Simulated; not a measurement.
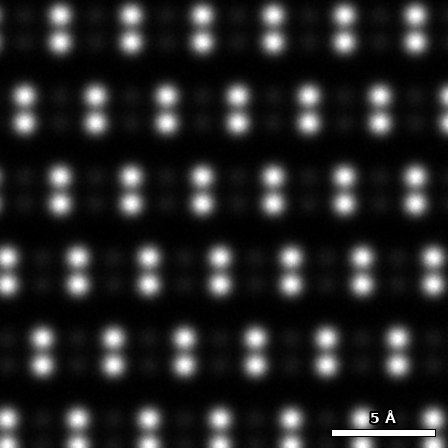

Z-contrast image of YbS (P6_3/mmc, No. 194) along [101]. Simulation: incoherent imaging, intensity Z^1.7 per atom, probe width 0.85 Å, thin sample. The probe carries 15 % of its weight in a tail 2.5 times as wide. Shot noise was added.

One planar defect was built into the perfect crystal by geometry alone, without relaxation. Host structure: the end point of a relaxation at fixed volume with the program, DFT PBEsol, scalar-relativistic, plane waves, PAW; the starting structure was generated, so it need not be a known form of this composition.

Where does the periodic pattern break, and how?

A planar fault (a stacking fault or antiphase boundary) runs horizontally about 11 Å below the top edge. The part above it is shifted along the boundary by 1/4 of the 3.49 Å repeat of the rows (0.9 Å to the right, the same as 2.6 Å to the left); both parts keep the same orientation.

The PBEsol fixed-volume relaxation behind this (4 atoms in its input) took 15 s of wall time on 4 threads (processor not recorded). The program was a development build.
